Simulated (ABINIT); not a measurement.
# B (Pm-3m) in ABINIT: notebook

The runs below take B through relaxation of cell and atoms, single point, with AM05, LDA, PBE+D3(BJ).

All numbers are computed with ABINIT 10.8.3 (patched build); they aren't measurements. Logs are shortened: lines on timing, memory, paths and dates and some standing lists are left out, and cuts for length are marked. The log counts tension as positive stress, the text compression.

## Step 1: Starting point

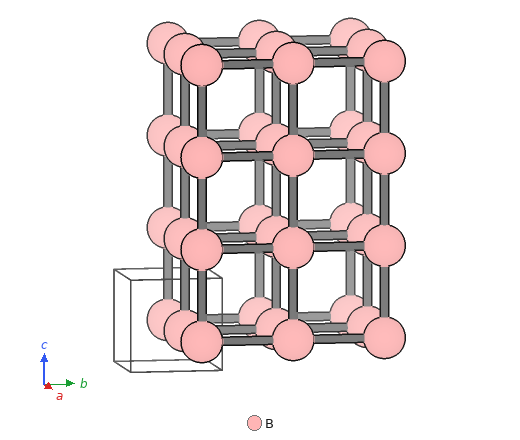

The structure, seen slightly off an axis (boron pink).

The cell was built by a generator and needn't be a form met in nature.

## Step 2: Relaxation of cell and atoms, AM05

The input, run.abi:

```
# Pseudopotentials
pp_dirpath "./"
pseudos "B.upf"

# Structure
acell 3*1.0 Angstrom
rprim
     1.8852400000     0.0000000000     0.0000000000
     0.0000000000     1.8852400000     0.0000000000
     0.0000000000     0.0000000000     1.8852400000
ntypat 1
znucl 5
natom 1
typat 1
chkprim 0
chksymtnons 0
tolsym 1.0e-6
xred
            1/2            1/2            1/2

# Plane-wave basis
ecut 38.0
ecutsm 0.5

# k points
kptopt 1
ngkpt 10 10 10
nshiftk 1
shiftk 0.0 0.0 0.0

# Exchange and correlation
ixc -120135

# Bands and occupations
nband 6
occopt 3
tsmear 0.00183747

# SCF cycle
nstep 80
tolvrs 1.0e-12

# Output
iomode 3
prteig 0
prtebands 0
prtwf 0
prtden 0

# Relaxation
ionmov 2
optcell 2
ntime 50
tolmxf 2.0e-5
dilatmx 1.08
```

Potentials or basis: PseudoDojo NC SR PBEsol v0.4 stringent.

On the command line:

```console
$ abinit run.abi > log 2>&1
```

run.abo:

```text
.Version 10.8.3 of ABINIT
 Symmetries : space group Pm -3 m (#221); Bravais cP (primitive cubic)
================================================================================
 Values of the parameters that define the memory need of the present run
     intxc =       0    ionmov =       2      iscf =       7    lmnmax =       4
     lnmax =       4     mgfft =      24  mpssoang =       2    mqgrid =    3001
     natom =       1  nloc_mem =       1    nspden =       1   nspinor =       1
    nsppol =       1      nsym =      48    n1xccc =    2501    ntypat =       1
    occopt =       3   xclevel =       2
       mpw =         656          nfft =       13824          nkpt =          56
================================================================================
================================================================================

--------------------------------------------------------------------------------
------------- Echo of variables that govern the present computation ------------
--------------------------------------------------------------------------------
 -outvars: echo values of preprocessed input variables --------
            acell      1.8897261259E+00  1.8897261259E+00  1.8897261259E+00 Bohr
              amu      1.08110000E+01
          chkprim           0
      chksymtnons           0
          dilatmx      1.08000000E+00
             ecut      3.80000000E+01 Hartree
           ecutsm      5.00000000E-01 Hartree
           ionmov           2
                       outvar_i_n : Printing only first  50 k-points.
              ixc     -120135
                       outvar_i_n : Printing only first  50 k-points.
         kptrlatt       10    0    0      0   10    0      0    0   10
          kptrlen      3.56258728E+01
            natom           1
            nband           6
            ngfft          24      24      24
             nkpt          56
            nstep          80
             nsym          48
            ntime          50
           ntypat           1
                       prtocc : prtvol=0, do not print more k-points.
           occopt           3
          optcell           2
           prtden           0
        prtebands           0
           prteig           0
            prtwf           0
            rprim      1.8852400000E+00  0.0000000000E+00  0.0000000000E+00
                       0.0000000000E+00  1.8852400000E+00  0.0000000000E+00
                       0.0000000000E+00  0.0000000000E+00  1.8852400000E+00
          spgroup         221
           tolmxf      2.00000000E-05
           tolsym      1.00000000E-06
           tolvrs      1.00000000E-12
           tsmear      1.83747000E-03 Hartree
            typat      1
                       outvars : Printing only first  50 k-points.
           xangst      9.4262000000E-01  9.4262000000E-01  9.4262000000E-01
            xcart      1.7812936408E+00  1.7812936408E+00  1.7812936408E+00
             xred      5.0000000000E-01  5.0000000000E-01  5.0000000000E-01
            znucl        5.00000

================================================================================

 chkinp: Checking input parameters for consistency.

================================================================================
== DATASET  1 ==================================================================

--- !DatasetInfo
iteration_state: {dtset: 1, }
dimensions: {natom: 1, nkpt: 56, mband: 6, nsppol: 1, nspinor: 1, nspden: 1, mpw: 656, }
cutoff_energies: {ecut:  38.0, pawecutdg:  -1.0, }
electrons: {nelect:   3.00000000E+00, charge:   0.00000000E+00, occopt:   3.00000000E+00, tsmear:   1.83747000E-03, }
meta: {optdriver: 0, ionmov: 2, optcell: 2, iscf: 7, paral_kgb: 0, }
...

 Real(R)+Recip(G) space primitive vectors, cartesian coordinates (Bohr,Bohr^-1):
 R(1)=  3.5625873  0.0000000  0.0000000  G(1)=  0.2806949  0.0000000  0.0000000
 R(2)=  0.0000000  3.5625873  0.0000000  G(2)=  0.0000000  0.2806949  0.0000000
 R(3)=  0.0000000  0.0000000  3.5625873  G(3)=  0.0000000  0.0000000  0.2806949
 Unit cell volume ucvol=  4.5216458E+01 bohr^3
 Angles (23,13,12)=  9.00000000E+01  9.00000000E+01  9.00000000E+01 degrees

 getcut: wavevector=  0.0000  0.0000  0.0000  ngfft=  24  24  24
         ecut(hartree)=     44.323   => boxcut(ratio)=   2.24784

 getcut : COMMENT -
  Note that boxcut > 2.2 ; recall that boxcut=Gcut(box)/Gcut(sphere) = 2
  is sufficient for exact treatment of convolution.
  Such a large boxcut is a waste : you could raise ecut
  e.g. ecut=   55.988807 Hartrees makes boxcut=2

--- Pseudopotential description ------------------------------------------------
- pspini: atom type   1  psp file is ./B.upf
   5.00000   3.00000  180301                  znucl, zion, pspdat
12 -116133 1 -1 1534                          pspcod,pspxc,lmax,lloc,mmax
     nproj     2     2

   9.60463528E+00                                ecore*ucvol(ha*bohr**3)
--------------------------------------------------------------------------------

================================================================================

=== [ionmov= 2] Broyden-Fletcher-Goldfarb-Shanno method (forces)
================================================================================

--- Iteration: ( 1/50) Internal Cycle: (1/1)
--------------------------------------------------------------------------------

---SELF-CONSISTENT-FIELD CONVERGENCE--------------------------------------------

--- !BeginCycle
iteration_state: {dtset: 1, itime: 1, icycle: 1, }
solver: {iscf: 7, nstep: 80, nline: 4, wfoptalg: 0, }
tolerances: {tolvrs: 1.00E-12, }
...

     iter   Etot(hartree)      deltaE(h)  residm     vres2
 ETOT  1  -2.8919518982827    -2.892E+00 1.774E-01 5.846E-01
 ETOT  2  -2.8946025736079    -2.651E-03 7.125E-03 4.298E-03
 ETOT  3  -2.8946030085656    -4.350E-07 1.599E-03 2.069E-05
 ETOT  4  -2.8946030099643    -1.399E-09 1.602E-04 1.300E-07
 ETOT  5  -2.8946030099704    -6.163E-12 5.012E-05 2.109E-10
 ETOT  6  -2.8946030099705    -2.531E-14 4.437E-05 1.814E-13

 At SCF step    6       vres2   =  1.81E-13 < tolvrs=  1.00E-12 =>converged.

 Cartesian components of stress tensor (hartree/bohr^3)
  sigma(1 1)=  1.63824559E-04  sigma(3 2)=  0.00000000E+00
  sigma(2 2)=  1.63824559E-04  sigma(3 1)=  0.00000000E+00
  sigma(3 3)=  1.63824559E-04  sigma(2 1)=  0.00000000E+00

--- !ResultsGS
iteration_state: {dtset: 1, itime: 1, icycle: 1, }
comment   : Summary of ground state results
lattice_vectors:
- [  3.5625873,   0.0000000,   0.0000000, ]
- [  0.0000000,   3.5625873,   0.0000000, ]
- [  0.0000000,   0.0000000,   3.5625873, ]
lattice_lengths: [   3.56259,    3.56259,    3.56259, ]
lattice_angles: [ 90.000,  90.000,  90.000, ] # degrees, (23, 13, 12)
lattice_volume:   4.5216458E+01
convergence: {deltae: -2.531E-14, res2:  1.814E-13, residm:  4.437E-05, diffor: null, }
etotal    :  -2.89460301E+00
entropy   :   0.00000000E+00
fermie    :   3.10436893E-01
[... 275 lines left out ...]
 Cartesian coordinates (xcart) [bohr]
  1.76914203382848E+00  1.76914203382848E+00  1.76914203382848E+00
 Reduced coordinates (xred)
  5.00000000000000E-01  5.00000000000000E-01  5.00000000000000E-01
 Cartesian forces (fcart) [Ha/bohr]; max,rms= 0.00000E+00 0.00000E+00 (free atoms)
 -0.00000000000000E+00 -0.00000000000000E+00 -0.00000000000000E+00
 Gradient of E wrt nuclear positions in reduced coordinates (gred)
  0.00000000000000E+00  0.00000000000000E+00  0.00000000000000E+00
 Scale of Primitive Cell (acell) [bohr]
  3.53828406765696E+00  3.53828406765696E+00  3.53828406765696E+00
 Real space primitive translations (rprimd) [bohr]
  3.53828406765696E+00  0.00000000000000E+00  0.00000000000000E+00
  0.00000000000000E+00  3.53828406765696E+00  0.00000000000000E+00
  0.00000000000000E+00  0.00000000000000E+00  3.53828406765696E+00
 Unitary Cell Volume (ucvol) [Bohr^3]=  4.42973851314784E+01
 Angles (23,13,12)= [degrees]
  9.00000000000000E+01  9.00000000000000E+01  9.00000000000000E+01
 Lengths [Bohr]
  3.53828406765696E+00  3.53828406765696E+00  3.53828406765696E+00
 Stress tensor in cartesian coordinates (strten) [Ha/bohr^3]
  7.45214931690413E-09  0.00000000000000E+00  0.00000000000000E+00
  0.00000000000000E+00  7.45214932037358E-09  0.00000000000000E+00
  0.00000000000000E+00  0.00000000000000E+00  7.45214932210830E-09
 Total energy (etotal) [Ha]= -2.89467964731964E+00

 Difference of energy with previous step (new-old):
           Absolute (Ha)=-3.97427E-09
           Relative     =-1.37296E-09

 At Broyd/MD step   4, gradients are converged :
  max grad (force/stress) = 7.4521E-07 < tolmxf= 2.0000E-05 ha/bohr (free atoms)

================================================================================

 ----iterations are completed or convergence reached----

 Mean square residual over all n,k,spin=   60.655E-11; max=  20.380E-08
 reduced coordinates (array xred) for    1 atoms
       0.500000000000      0.500000000000      0.500000000000
 rms dE/dt=  0.0000E+00; max dE/dt=  0.0000E+00; dE/dt below (all hartree)
    1       0.000000000000      0.000000000000      0.000000000000

 cartesian coordinates (angstrom) at end:
    1      0.93618964651749     0.93618964651749     0.93618964651749

 cartesian forces (hartree/bohr) at end:
    1     -0.00000000000000    -0.00000000000000    -0.00000000000000
 frms,max,avg= 0.0000000E+00 0.0000000E+00   0.000E+00  0.000E+00  0.000E+00 h/b

 cartesian forces (eV/Angstrom) at end:
    1     -0.00000000000000    -0.00000000000000    -0.00000000000000
 frms,max,avg= 0.0000000E+00 0.0000000E+00   0.000E+00  0.000E+00  0.000E+00 e/A
 length scales=  3.538284067657  3.538284067657  3.538284067657 bohr
              =  1.872379293035  1.872379293035  1.872379293035 angstroms
 Fermi (or HOMO) energy (hartree) =   0.31902   Average Vxc (hartree)=  -0.46304
 Eigenvalues (hartree) for nkpt=  56  k points:
 kpt#   1, nband=  6, wtk=  0.00100, kpt=  0.0000  0.0000  0.0000 (reduced coord)
  -0.26761    0.83076    0.83076    0.83076    1.21968    1.21968
      occupation numbers for kpt#   1
   2.00000    0.00000    0.00000    0.00000    0.00000    0.00000
 prteigrs : prtvol=0 or 1, do not print more k-points.

--- !EnergyTerms
iteration_state     : {dtset: 1, itime: 4, icycle: 1, }
comment             : Components of total free energy in Hartree
kinetic             :  1.94233769262637E+00
hartree             :  3.45305453803250E-02
xc                  : -1.20274351634443E+00
Ewald energy        : -3.60848321206655E+00
psp_core            :  2.16821721006507E-01
local_psp           : -3.70435457707445E-01
non_local_psp       :  9.35006326529161E-02
internal            : -2.89447159445230E+00
'-kT*entropy'       : -2.08052867336950E-04
total_energy        : -2.89467964731964E+00
total_energy_eV     : -7.87682459415948E+01
band_energy         :  3.03668847042415E-01
...

 Cartesian components of stress tensor (hartree/bohr^3)
  sigma(1 1)=  7.45214932E-09  sigma(3 2)=  0.00000000E+00
  sigma(2 2)=  7.45214932E-09  sigma(3 1)=  0.00000000E+00
  sigma(3 3)=  7.45214932E-09  sigma(2 1)=  0.00000000E+00

-Cartesian components of stress tensor (GPa)         [Pressure= -2.1925E-04 GPa]
- sigma(1 1)=  2.19249802E-04  sigma(3 2)=  0.00000000E+00
- sigma(2 2)=  2.19249803E-04  sigma(3 1)=  0.00000000E+00
- sigma(3 3)=  2.19249803E-04  sigma(2 1)=  0.00000000E+00

== END DATASET(S) ==============================================================
================================================================================

 -outvars: echo values of variables after computation  --------
            acell      3.5382840677E+00  3.5382840677E+00  3.5382840677E+00 Bohr
           etotal     -2.8946796473E+00
            fcart     -0.0000000000E+00 -0.0000000000E+00 -0.0000000000E+00
           strten      7.4521493169E-09  7.4521493204E-09  7.4521493221E-09
                       0.0000000000E+00  0.0000000000E+00  0.0000000000E+00
           xangst      9.3618964652E-01  9.3618964652E-01  9.3618964652E-01
             xred      5.0000000000E-01  5.0000000000E-01  5.0000000000E-01
 Calculation completed.
```

It took 10 s on 1 thread of Arm Neoverse V1, shared host; peak memory 0.06 GiB.

What came out:

```yaml
Free_energy: -78.7682 eV
Relaxed_volume: 6.56 Å³/atom
Relaxed_cell: a = 1.872 Å, b = 1.872 Å, c = 1.872 Å, α = 90.00°, β = 90.00°, γ = 90.00°
Space_group_after_relaxing: Pm-3m (No. 221)
Energy_gained_by_relaxing: 2.1 meV/atom
Ionic_steps: 4
Pressure_after_relaxing: 0.0 GPa
Band_gap_on_the_k_mesh: none (metal or under the smearing width)
```

The path:
```tsv
step	energy change (eV)	largest force (eV/Å)	pressure (GPa)	volume (Å³)
1	0.0000	0.0000	-4.82	6.70
2	-0.0019	0.0000	-1.39	6.60
3	-0.0021	0.0000	0.04	6.56
4	-0.0021	0.0000	0.00	6.56
```

Final structure:
```cif
data_structure
_symmetry_space_group_name_H-M 'P 1'
_symmetry_Int_Tables_number 1
_cell_length_a 1.8724
_cell_length_b 1.8724
_cell_length_c 1.8724
_cell_angle_alpha 90.000
_cell_angle_beta 90.000
_cell_angle_gamma 90.000
_cell_volume 6.56
loop_
_atom_site_label
_atom_site_type_symbol
_atom_site_fract_x
_atom_site_fract_y
_atom_site_fract_z
_atom_site_occupancy
B1 B 0.50000 0.50000 0.50000 1
```

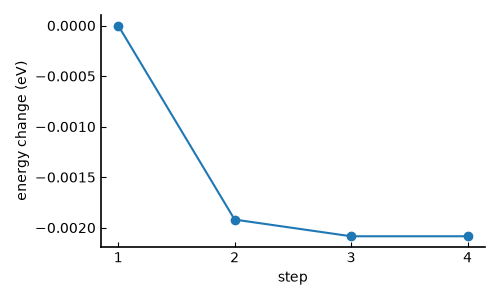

Energy along the run.

Caveat: the potentials were made for another functional, which shifts forces and pressure. Zero-point motion and thermal expansion aren't in these numbers.

## Step 3: Single point, AM05 (cell relaxed)

The input, run.abi:

```
pp_dirpath "./"
pseudos "B.upf"

acell 3*1.0
rprim
     3.5382840595     0.0000000000     0.0000000000
     0.0000000000     3.5382840595     0.0000000000
     0.0000000000     0.0000000000     3.5382840595
ntypat 1
znucl 5
natom 1
typat 1
xred
     0.5000000000     0.5000000000     0.5000000000
chkprim 0
chksymtnons 0
tolsym 1.0e-6

ecut 1034.032677 eV

kptopt 1
ngkpt 10 10 10
nshiftk 1
shiftk 0.0 0.0 0.0

ixc -120135

nband 6
occopt 3
tsmear 0.05 eV

nstep 100
tolvrs 1.0e-10

iomode 3
prtwf 0
prtden 0
prteig 0
prtebands 0
```

Potentials or basis: PseudoDojo NC SR PBEsol v0.4 stringent.

On the command line:

```console
$ abinit run.abi > log 2>&1
```

run.abo:

```text
.Version 10.8.3 of ABINIT
 Symmetries : space group Pm -3 m (#221); Bravais cP (primitive cubic)
================================================================================
 Values of the parameters that define the memory need of the present run
     intxc =       0    ionmov =       0      iscf =       7    lmnmax =       4
     lnmax =       4     mgfft =      20  mpssoang =       2    mqgrid =    3001
     natom =       1  nloc_mem =       1    nspden =       1   nspinor =       1
    nsppol =       1      nsym =      48    n1xccc =    2501    ntypat =       1
    occopt =       3   xclevel =       2
       mpw =         506          nfft =        8000          nkpt =          56
================================================================================
================================================================================

--------------------------------------------------------------------------------
------------- Echo of variables that govern the present computation ------------
--------------------------------------------------------------------------------
 -outvars: echo values of preprocessed input variables --------
            acell      1.0000000000E+00  1.0000000000E+00  1.0000000000E+00 Bohr
              amu      1.08110000E+01
          chkprim           0
      chksymtnons           0
             ecut      3.80000000E+01 Hartree
                       outvar_i_n : Printing only first  50 k-points.
              ixc     -120135
                       outvar_i_n : Printing only first  50 k-points.
         kptrlatt       10    0    0      0   10    0      0    0   10
          kptrlen      3.53828406E+01
            natom           1
            nband           6
            ngfft          20      20      20
             nkpt          56
[... 138 lines left out ...]

--- !EnergyTerms
iteration_state     : {dtset: 1, }
comment             : Components of total free energy in Hartree
kinetic             :  1.94234728976778E+00
hartree             :  3.45307393039788E-02
xc                  : -1.20274380579674E+00
Ewald energy        : -3.60848322038534E+00
psp_core            :  2.16821722506053E-01
local_psp           : -3.70439874663948E-01
non_local_psp       :  9.34943590668023E-02
internal            : -2.89447279020141E+00
'-kT*entropy'       : -2.08049729369515E-04
total_energy        : -2.89468083993077E+00
total_energy_eV     : -7.87682783941970E+01
band_energy         :  3.03667929780602E-01
...

 Cartesian components of stress tensor (hartree/bohr^3)
  sigma(1 1)=  2.94594062E-06  sigma(3 2)=  0.00000000E+00
  sigma(2 2)=  2.94594062E-06  sigma(3 1)=  0.00000000E+00
  sigma(3 3)=  2.94594062E-06  sigma(2 1)=  0.00000000E+00

-Cartesian components of stress tensor (GPa)         [Pressure= -8.6673E-02 GPa]
- sigma(1 1)=  8.66725655E-02  sigma(3 2)=  0.00000000E+00
- sigma(2 2)=  8.66725655E-02  sigma(3 1)=  0.00000000E+00
- sigma(3 3)=  8.66725655E-02  sigma(2 1)=  0.00000000E+00

== END DATASET(S) ==============================================================
================================================================================

 -outvars: echo values of variables after computation  --------
            acell      1.0000000000E+00  1.0000000000E+00  1.0000000000E+00 Bohr
           etotal     -2.8946808399E+00
            fcart     -0.0000000000E+00 -0.0000000000E+00 -0.0000000000E+00
            rprim      3.5382840595E+00  0.0000000000E+00  0.0000000000E+00
                       0.0000000000E+00  3.5382840595E+00  0.0000000000E+00
                       0.0000000000E+00  0.0000000000E+00  3.5382840595E+00
           strten      2.9459406219E-06  2.9459406219E-06  2.9459406219E-06
                       0.0000000000E+00  0.0000000000E+00  0.0000000000E+00
           xangst      9.3618964436E-01  9.3618964436E-01  9.3618964436E-01
             xred      5.0000000000E-01  5.0000000000E-01  5.0000000000E-01
 Calculation completed.
```

It took 2.5 s on 1 thread of Arm Neoverse V1, shared host; peak memory 0.07 GiB.

Results:

- Free energy: -78.7683 eV
- Pressure: -0.1 GPa
- Band gap on the k mesh: none (metal or under the smearing width)
- Valence electrons inside the program's atomic spheres: B 2.60 (radii [1.0584] Å)

Caveat: the potentials were made for another functional, which shifts forces and pressure.

(Part 1 of 2 ends here.)
